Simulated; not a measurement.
# Single-point calculation of MoS$_{2}$ (part 1 of 2)

The run: single-point calculation of MoS$_{2}$ (3 atoms in the cell). Method and program: DFT, LDA, plane waves, PAW, no spin polarisation.

The structure was built on a prototype by a generator. Some settings of this run were made unusual or wrong on purpose. The geometry comes from this level: r2scan-rvv10. Figures and captions count atoms from 1; the log counts them from 0 in places.

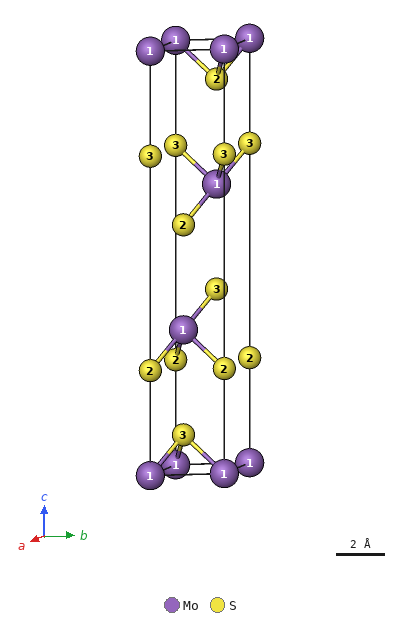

**Figure 1.** The structure (ball-and-stick view of the cell 3 times as large as that of the calculation, set on its symmetry axes, seen slightly off an axis; atoms are numbered from 1 in the order of the input). An atom can appear more than once, as a periodic image. Near neighbours in the periodic cell (some may lie outside the picture): Mo has 6 S at 2.42 Å; S has 3 Mo at 2.42 Å.

The input:
```yaml
crystal:
  lattice:
    - [1.5965300421, 0.9217570496, 6.0772315024]
    - [-1.5965300421, 0.9217570496, 6.0772315024]
    - [0.0, -1.8435140992, 6.0772315024]
  atoms:
    - { symbol: Mo, position: [0.0, 0.0, 0.0] }
    - { symbol: S, position: [0.2474267352, 0.2474267352, 0.2474267352] }
    - { symbol: S, position: [0.7525732648, 0.7525732648, 0.7525732648] }
kpoints:
  mp_grid: { grid: [1, 1, 1] }
hamiltonian:
  xc: lda
scf:
  occupations: { method: fermi_dirac, width: 0.02 }
output:
  optics:
    e_range: [0, 15]
    de: 0.1
    sigma: 0.03
    scissors: 0
    scheme: gaussian
    drude_damping: 0.02
    bands: auto
  write_density: true
  write_potential: true
  elf: true
  volumetric_format: npy
```

Machine: 4 threads of Arm Neoverse V2, 24 GiB of memory available, shared host.

Command:
```bash
dft run input.yaml --threads 4 --pin off --max-ram 3686MiB --backend cpu --events-out ev --progress --plain --runs-dir out
```

What the program printed:
```
basis.fft_grid_basis auto: the FFT boxes are laid along the combinations [[1, -1, 0], [0, 1, 0], [0, -1, 1]] of the cell's own vectors, 3.193, 6.351 and 3.193 Å long. The dense box has 24×45×24 points. Along the cell's own vectors, as sized, it would have 45×45×45, 3.52 times as many. Of the 12 symmetry operations that the crystal satisfies within crystal.symmetry.tolerance (time reversal apart; of a slab, those that keep its plane) the dense box along the cell's own vectors carries 12, and the one as laid loses 8 of those. basis.fft_grid_basis: typed keeps the cell's own vectors: state it where this run's energies or levels are differenced outside the engine with another run's, or held beside a run that keeps those vectors. Those combinations have planes normal to reciprocal vector 3, as the cell's own vectors have. Each planar average written beside output.write_density, output.write_potential has a row for each plane of the box: 24. The volumetric files lie along those combinations, not along the cell's own vectors: a cube or XSF file states them, and fields.json those of NumPy files.
Engine: dft, aarch64-unknown-linux-gnu
Pseudopotentials: kind: paw
Pseudopotential: Mo, paw, valence charge 14, recommended cutoff 420 eV (normal), Mo.paw
Pseudopotential: S, paw, valence charge 6, recommended cutoff 420 eV (normal), S.paw
Functional definition: SPW92
  exchange = slater_x
  correlation = pw_c
Crystal: 3 atoms, lattice volume = 53.660 Å³
Basis set: ecut = 420 eV, 1059 PW (Γ), FFT grids on a1−a2, a2, −a2+a3
Bands: 17, of which v1, the nominal top of the filled ones, is band 13 counted from 1 (12 counted from 0)
Symmetry: 12 space group operations
Space group: R-3m (ITA 166), of the structure as read, at distance tolerance 3.8e-5 Å
k-points: 1
Non-local potential: Mo, projectors of the file, l = 0: 3, l = 1: 2, l = 2: 2, l = 3: 1
Non-local potential: S, projectors of the file, l = 0: 2, l = 1: 2, l = 2: 2
PAW form: soft (Blöchl's): semilocal exchange-correlation on the pseudo side does not see the compensation charge
PAW frozen core: Mo, regenerated for the run's functional, and the local potential with it (the file was generated under x = pbe(κ = 0.804, μ = 0.2195149727645171), c = pbe(β = 0.06672455060314922))
PAW frozen core: S, regenerated for the run's functional, and the local potential with it (the file was generated under x = pbe(κ = 0.804, μ = 0.2195149727645171), c = pbe(β = 0.06672455060314922))
PAW one-centre angular grid: Mo, 590 points (default); XC on 64 Gauss nodes
PAW one-centre angular grid: S, 110 points (default); XC on 64 Gauss nodes
Initial density: superposition of atomic densities (neutral atoms: chi_scale 0, normalization atom), corrected by the library's trained network
Initial wavefunctions: pseudopotential atomic-orbital guess
Functional: x = slater, c = lda
SCF iter   1: F=—  HF=-6574.697703 eV  |F-HF|=—  |Δ(HF+E_count)|=         —  Δρ=1.90e-1  dr2=5.16e1  ethr=1.77e-3  ⟨swp⟩=6.0  Hψ=90  notcnv=0
preconditioner: auto → none  [insulator: Δε(μ)=0.772 eV  Ē_g=6.821 eV  σ=0.020 eV  W_gap=1.00  n_scr=16 (ndim 8)  ℏωp=21.5 eV  f_vac=0.009  D(μ)=0.00/eV (n_scr^D=0)  ε∞_Penn≈10.9]
SCF iter   2: F=—  HF=-6578.553245 eV  |F-HF|=—  |Δ(HF+E_count)|=    3.86e0  Δρ=1.74e-1  dr2=4.17e1  ethr=1.77e-3  ⟨swp⟩=4.0  Hψ=53  notcnv=0
SCF iter   3: F=—  HF=-6573.383165 eV  |F-HF|=—  |Δ(HF+E_count)|=    5.17e0  Δρ=1.16e-1  dr2=1.32e1  ethr=1.77e-3  ⟨swp⟩=4.0  Hψ=46  notcnv=0
SCF iter   4: F=—  HF=-6571.703481 eV  |F-HF|=—  |Δ(HF+E_count)|=    1.68e0  Δρ=5.96e-2  dr2=4.39e0  ethr=1.77e-3  ⟨swp⟩=3.0  Hψ=41  notcnv=0
SCF iter   5: F=—  HF=-6575.482641 eV  |F-HF|=—  |Δ(HF+E_count)|=    3.78e0  Δρ=2.17e-1  dr2=5.46e1  ethr=1.77e-3  ⟨swp⟩=3.0  Hψ=32  notcnv=0  recentre
SCF iter   6: F=—  HF=-6571.987605 eV  |F-HF|=—  |Δ(HF+E_count)|=    3.50e0  Δρ=1.69e-1  dr2=3.38e1  ethr=1.77e-3  ⟨swp⟩=3.0  Hψ=37  notcnv=0
SCF iter   7: F=—  HF=-6572.559229 eV  |F-HF|=—  |Δ(HF+E_count)|=   5.72e-1  Δρ=9.02e-2  dr2=9.66e0  ethr=1.77e-3  ⟨swp⟩=3.0  Hψ=32  notcnv=0
SCF iter   8: F=—  HF=-6572.012397 eV  |F-HF|=—  |Δ(HF+E_count)|=   5.47e-1  Δρ=7.61e-2  dr2=6.74e0  ethr=1.77e-3  ⟨swp⟩=2.0  Hψ=28  notcnv=0
SCF iter   9: F=—  HF=-6571.607307 eV  |F-HF|=—  |Δ(HF+E_count)|=   4.05e-1  Δρ=3.35e-2  dr2=1.28e0  ethr=1.77e-3  ⟨swp⟩=2.0  Hψ=24  notcnv=0
SCF iter  10: F=—  HF=-6571.649900 eV  |F-HF|=—  |Δ(HF+E_count)|=   4.26e-2  Δρ=9.29e-2  dr2=1.02e1  ethr=1.77e-3  ⟨swp⟩=1.0  Hψ=25  notcnv=0  recentre
SCF iter  11: F=—  HF=-6571.665944 eV  |F-HF|=—  |Δ(HF+E_count)|=   1.60e-2  Δρ=1.04e-1  dr2=1.29e1  ethr=1.77e-3  ⟨swp⟩=1.0  Hψ=17  notcnv=0
SCF iter  12: F=—  HF=-6571.697847 eV  |F-HF|=—  |Δ(HF+E_count)|=   3.19e-2  Δρ=6.32e-2  dr2=4.69e0  ethr=1.77e-3  ⟨swp⟩=1.0  Hψ=17  notcnv=0
SCF iter  13: F=—  HF=-6571.636724 eV  |F-HF|=—  |Δ(HF+E_count)|=   6.11e-2  Δρ=5.18e-2  dr2=3.15e0  ethr=1.77e-3  ⟨swp⟩=1.0  Hψ=17  notcnv=0
SCF iter  14: F=—  HF=-6571.643524 eV  |F-HF|=—  |Δ(HF+E_count)|=   6.80e-3  Δρ=8.80e-2  dr2=9.09e0  ethr=1.77e-3  ⟨swp⟩=1.0  Hψ=17  notcnv=0  recentre
SCF iter  15: F=—  HF=-6571.635906 eV  |F-HF|=—  |Δ(HF+E_count)|=   7.62e-3  Δρ=8.10e-2  dr2=7.70e0  ethr=1.77e-3  ⟨swp⟩=1.0  Hψ=25  notcnv=0
SCF iter  16: F=—  HF=-6571.602215 eV  |F-HF|=—  |Δ(HF+E_count)|=   3.37e-2  Δρ=2.69e-2  dr2=8.44e-1  ethr=1.77e-3  ⟨swp⟩=1.0  Hψ=17  notcnv=0
SCF iter  17: F=—  HF=-6571.595651 eV  |F-HF|=—  |Δ(HF+E_count)|=   6.56e-3  Δρ=7.28e-3  dr2=6.15e-2  ethr=1.77e-3  ⟨swp⟩=1.0  Hψ=17  notcnv=0
SCF iter  18: F=—  HF=-6571.595223 eV  |F-HF|=—  |Δ(HF+E_count)|=   4.27e-4  Δρ=6.55e-4  dr2=5.14e-4  ethr=2.36e-4  ⟨swp⟩=1.0  Hψ=17  notcnv=0
SCF iter  19: F=—  HF=-6571.595215 eV  |F-HF|=—  |Δ(HF+E_count)|=   7.94e-6  Δρ=8.48e-5  dr2=4.92e-6  ethr=1.98e-6  ⟨swp⟩=1.0  Hψ=17  notcnv=0
SCF iter  20: F=—  HF=-6571.595218 eV  |F-HF|=—  |Δ(HF+E_count)|=   2.60e-6  Δρ=2.14e-4  dr2=5.11e-5  ethr=1.89e-8  ⟨swp⟩=1.0  Hψ=17  notcnv=0
SCF iter  21: F=—  HF=-6571.595215 eV  |F-HF|=—  |Δ(HF+E_count)|=   3.02e-6  Δρ=2.98e-5  dr2=1.12e-6  ethr=1.89e-8  ⟨swp⟩=1.0  Hψ=17  notcnv=0
SCF iter  22: F=—  HF=-6571.595217 eV  |F-HF|=—  |Δ(HF+E_count)|=   2.16e-6  Δρ=2.09e-5  dr2=5.46e-7  ethr=4.31e-9  ⟨swp⟩=1.0  Hψ=17  notcnv=0
SCF iter  23: F=—  HF=-6571.595217 eV  |F-HF|=—  |Δ(HF+E_count)|=   3.18e-9  Δρ=1.13e-5  dr2=1.55e-7  ethr=2.10e-9  ⟨swp⟩=1.0  Hψ=17  notcnv=0
SCF iter  24: F=—  HF=-6571.595217 eV  |F-HF|=—  |Δ(HF+E_count)|=   1.04e-9  Δρ=2.94e-6  dr2=1.13e-8  ethr=5.97e-10  ⟨swp⟩=1.0  Hψ=17  notcnv=0
SCF iter  25: F=—  HF=-6571.595217 eV  |F-HF|=—  |Δ(HF+E_count)|=  1.01e-10  Δρ=2.78e-7  dr2=1.27e-10  ethr=4.36e-11  ⟨swp⟩=1.0  Hψ=17  notcnv=0
SCF iter  26: F=-6571.595217 eV  HF=-6571.595217 eV  |F-HF|=9.09e-13  |Δ(HF+E_count)|=  1.36e-11  Δρ=3.68e-8  dr2=3.29e-12  ethr=1.00e-12  ⟨swp⟩=1.0  Hψ=38  notcnv=0
SCF 1 converged in 26 iterations: F = -6571.595217 eV  dr2 = 3.29e-12
  greatest PAW one-centre occupation: 0.999 electrons in one spin orbital (limit 2), on the Mo atom at site 0 (counted from 0), in its partial waves of l = 0
```

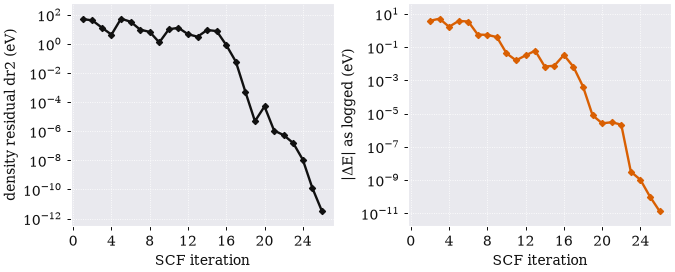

**Figure 2.** Convergence of the self-consistent field: density residual dr2 and size of the energy change against the SCF iteration. The residual falls unevenly and jumps up by a factor of two or more 4 times on the way down.

```
NSCF: frozen V_eff on 1 k-points
Optics k sum: 0 of 1 k-points
Optics k sum: 1 of 1 k-points
Optics k sum: 0 of 1 k-points
Optics k sum: 1 of 1 k-points
Optics k sum: 0 of 1 k-points
Optics k sum: 1 of 1 k-points
Optics k sum: 0 of 1 k-points
Optics k sum: 1 of 1 k-points
Optics k sum: 0 of 1 k-points
Optics k sum: 1 of 1 k-points
NSCF: frozen V_eff on 1 k-points
Optics k sum: 0 of 1 k-points
Optics k sum: 1 of 1 k-points
Optics k sum: 0 of 1 k-points
Optics k sum: 1 of 1 k-points
Optics k sum: 0 of 1 k-points
Optics k sum: 1 of 1 k-points
Optics k sum: 0 of 1 k-points
Optics k sum: 1 of 1 k-points
Optics k sum: 0 of 1 k-points
Optics k sum: 1 of 1 k-points
NSCF: frozen V_eff on 1 k-points
Optics k sum: 0 of 1 k-points
Optics k sum: 1 of 1 k-points
Optics k sum: 0 of 1 k-points
Optics k sum: 1 of 1 k-points
Optics k sum: 0 of 1 k-points
Optics k sum: 1 of 1 k-points
Optics k sum: 0 of 1 k-points
Optics k sum: 1 of 1 k-points
Optics k sum: 0 of 1 k-points
Optics k sum: 1 of 1 k-points
output.optics: what the bands over the 71 summed would add to eps1, eps2 and the energy-loss function is held between a lower and an upper bound (11 Lanczos steps). eps1, eps2 and their loss function (loss_summed_bands) are given on every row as the summed bands alone make them. Along an axis, on a row where the two bounds hold the loss function to about 1 % of the greater of itself and 0.5 % of |1/eps|, its cell (loss_completed) is given, with the completed eps1 and eps2 that it is formed of (a cell that is left empty reads nan in the table and null in the record). The two bounds hold it so along every axis on all 150 rows up to 15.000 eV. The run works to bound the rows up to 33.702 eV and no higher ones: a peak of the loss function over that energy may be left empty with no warning. To have the run work for it, set output.optics.bands.spectra_wanted_up_to to a higher energy. To bound the rows up to 33.702 eV, whichever of them the table shows (the first pass's bands fell short of that, or broke a premise of the two bounds), the run solved the spectra's band pass at 44, 59 and 71 bands: a run solves no more than 3 such passes. perfect_screening_sum, loss_f_sum_n_eff and, beside carriers, perfect_screening_limit are those of loss_summed_bands: over the bounded function the two sums would run over rows that are not all bounded, and lack what the bands left out lay past the top of the energy grid. Bounded is said of the bands left out alone, which are those that the basis at basis.ecutwfc holds: it says nothing of that cutoff, of the k-point mesh, of what the sum inside its cells errs by (eps2_relative_error), of the factors of all_electron_strengths, nor of how far the SCF is converged. The bands left out are taken at the k-points, and what their mean over the points' cells stands off that by is in neither bound: what is assumed of it, which the test of a row counts in, is 0.18 % of |eps| at the most among the values given; a lone k-point or star has no spread of its own, and two or three are taken to part by no less than one; an output.optics.nscf_kmesh whose points fall into four stars or more gives its own (unshifted, two points a side of a simple cubic cell, which gave two of 64 atoms their empty rows back, and three of a face- or body-centred one)
SCF converged after 26 iterations
Free energy (F): -6571.595217 eV
Harris-Foulkes:  -6571.595217 eV  (|F-HF|=9.09e-13)
```

Cost: the run behind this (3 atoms in its input) took 8.7 s on 4 threads of Arm Neoverse V2. The machine was shared with other jobs. The program was a development build.
